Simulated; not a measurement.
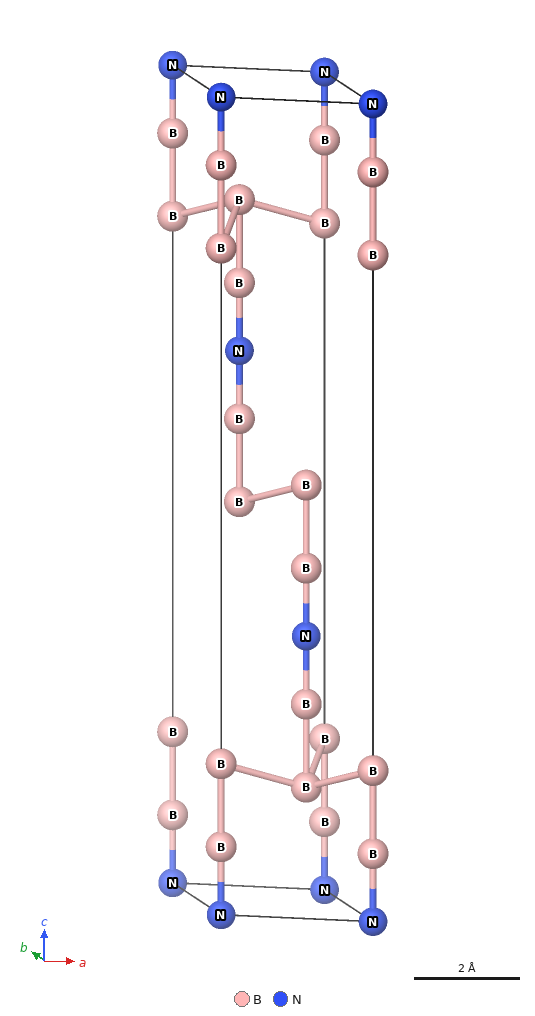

The image is a ball-and-stick drawing of a crystal, viewed slightly off an axis. Thin lines show the conventional unit cell, with boundary atoms drawn in all their periodic places. Cell: a = 2.96 Å, b = 2.96 Å, c = 15.95 Å, α = 90.00°, β = 90.00°, γ = 120.00°.

Its origin is a structure type filled with these elements by a generator (whether the compound takes this form wasn't checked). Earlier steps of the study may have refined or changed the cell and positions. It was the input of a calculation with the program.

Caption:

Chemical formula B$_{4}$N. Space group: R-3m (No. 166). Lattice: rhombohedral (trigonal R). Cell content: 12 B, 3 N, that is 3 formula units. Taking every contact within bonding distance, one finds B 2 to 4 (mean 3.0) and N 2.

The calculation used DFT PBE, scalar-relativistic, plane waves, PAW, with an energy cutoff of 420 eV, k-points about 0.21 Å⁻¹ apart, Gaussian smearing of 0.1 eV, no spin polarisation.

Metal or not?

No gap: in this calculation bands cross the Fermi level.

What net charge does each kind of atom have (Bader)?

B +0.01 to +0.98 e; N -1.97 e.

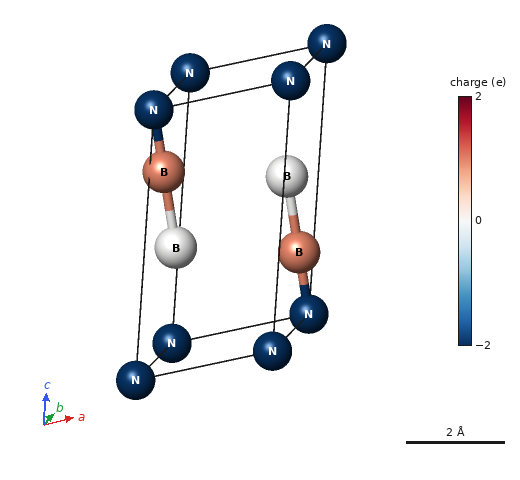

The atoms coloured by those charges. The run's cell of 5 atoms is drawn in a reduced setting, so axes and origin can differ from the first picture.

Is this the optimised geometry for these settings?

Yes. All forces vanish to within 0.01 eV/Å. The pressure is 0.0 GPa, close to zero.

The PBE single point behind this (5 atoms in its input) took 2.3 min (wall time) on one thread of Arm Neoverse V1, with a peak memory of 0.42 GiB. The command was `dft run input.yaml --threads 1 --pin off --max-ram 2560MiB --backend cpu --events-out ev --progress --plain --runs-dir out`. The host was shared, and the program was a development build.
